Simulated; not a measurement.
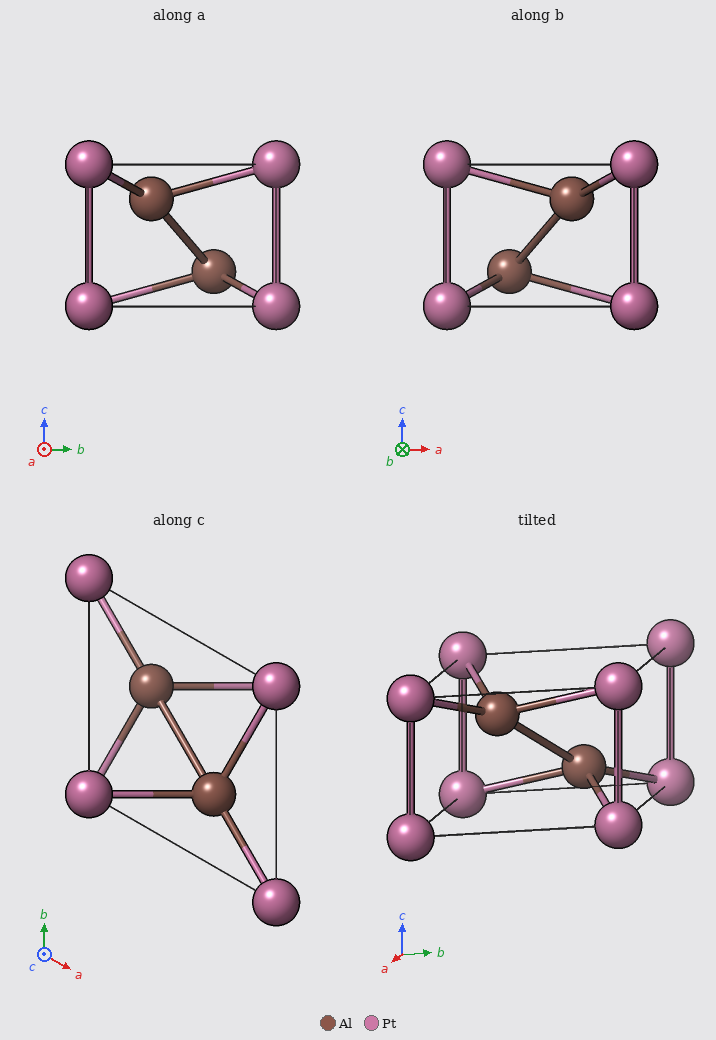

View along the a axis, along the b axis, along the c axis and slightly off an axis, drawn as a ball-and-stick model. The parallelepiped is the conventional unit cell.

Lattice parameters: a = 4.3632 Å, b = 4.3632 Å, c = 2.8623 Å, α = 90.000°, β = 90.000°, γ = 120.000°.

Convert the drawing into a CIF in P1 with every atom of the cell, with free fractional coordinates to two decimals.

Answer.
```cif
data_structure
_symmetry_space_group_name_H-M 'P 1'
_symmetry_Int_Tables_number 1
_cell_length_a 4.3632
_cell_length_b 4.3632
_cell_length_c 2.8623
_cell_angle_alpha 90.000
_cell_angle_beta 90.000
_cell_angle_gamma 120.000
_cell_volume 47.19
loop_
_atom_site_label
_atom_site_type_symbol
_atom_site_fract_x
_atom_site_fract_y
_atom_site_fract_z
_atom_site_occupancy
Al1 Al 0.3333 0.6667 0.24 1
Al2 Al 0.6667 0.3333 0.76 1
Pt1 Pt 0.00 0.00 0.00 1
```

It goes back to a structure type filled with these elements by a generator (whether the compound takes this form wasn't checked). A relaxation with the program, DFT PBE, scalar-relativistic, plane waves, PAW gave the geometry drawn.

Cost: the PBE cell relaxation behind this (3 atoms in its input) needed 52 s on one thread of Arm Neoverse V1, with a peak memory of 0.45 GiB. Launch command: `dft run input.yaml --threads 1 --pin off --max-ram 2560MiB --backend cpu --events-out ev --progress --plain --runs-dir out`. The host was shared, and the program was a development build.
